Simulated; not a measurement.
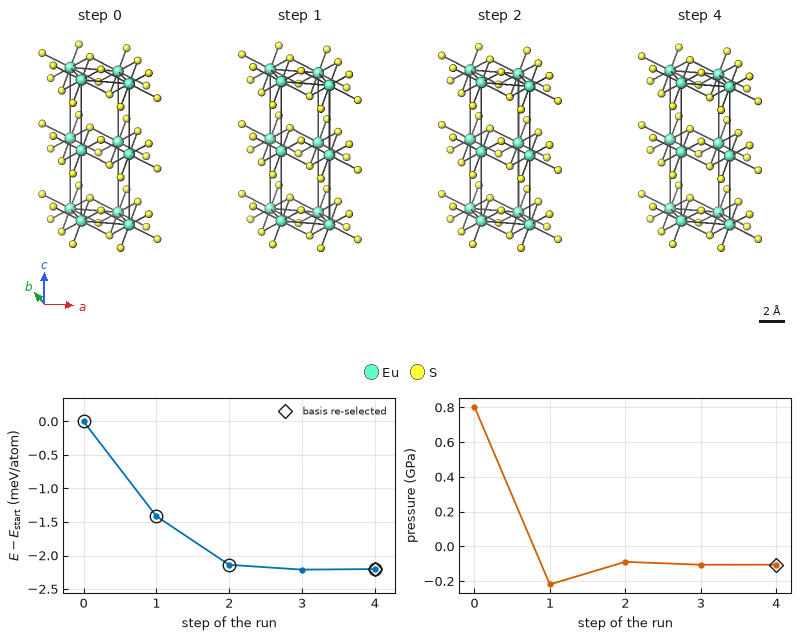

Frames of a relaxation of a crystal of EuS2 (built on the CdI2 type), marked on the history of the run. Style: ball-and-stick. Shown: the cell of the calculation, slightly off an axis.

Case: volume 29.227 Å^3/atom.

All numbers below come from DFT PBE, scalar-relativistic, plane waves, PAW. Set-up: plane-wave cutoff 420 eV; k-point mesh 10 × 10 × 3; occupations gaussian; smearing width 0.05 eV; collinear spin; cell relaxed at fixed volume; force threshold 0.01 eV/Å; at most 40 steps.

Question: What happens along the run?

Answer: After 3 accepted moves (4 points after the start) the energy has fallen by 2.2 meV per atom. Largest force component: 0.098 eV/Å at the start, under 0.0001 eV/Å at the end. Pressure: 0.80 GPa at the start and −0.11 GPa at the end. The SCF was repeated once at an unchanged geometry on a basis and grid sized afresh for the cell, which shifted the energy by less than 0.05 meV per atom at most. The largest moves relative to the cell, 0.025 Å, are those of S atoms. Eu stays in place. The drawn cell changes at constant volume: a = b 4.109 → 4.157 Å (+1.1 %), c 11.990 → 11.720 Å (−2.3 %). Near-neighbour distances that change, for instance: Eu–S 2.737 → 2.758 Å. The space group stays P-3m1 (No. 164). Energy changes below include the shifts from bases selected anew. From step 0 to 1: S atoms move most (0.04 Å), energy −1.4 meV per atom. From step 1 to 2: energy −0.7 meV per atom. From step 2 to 4: energy −0.1 meV per atom.

Limits of the set-up: without a dispersion correction the spacing of layers or molecules that only dispersion holds together is unreliable; 4f states are treated without a Hubbard U.

Run time: the PBE fixed-volume relaxation behind this (6 atoms in its input) took 2.4 min of wall time on 2 threads of Arm Neoverse V1, with a peak memory of 0.75 GiB. Launch command: `dft run input.yaml --threads 2 --pin off --max-ram 2662MiB --backend cpu --events-out ev --progress --plain --runs-dir out`. The host was shared, so the time is rough. The program was a development build.
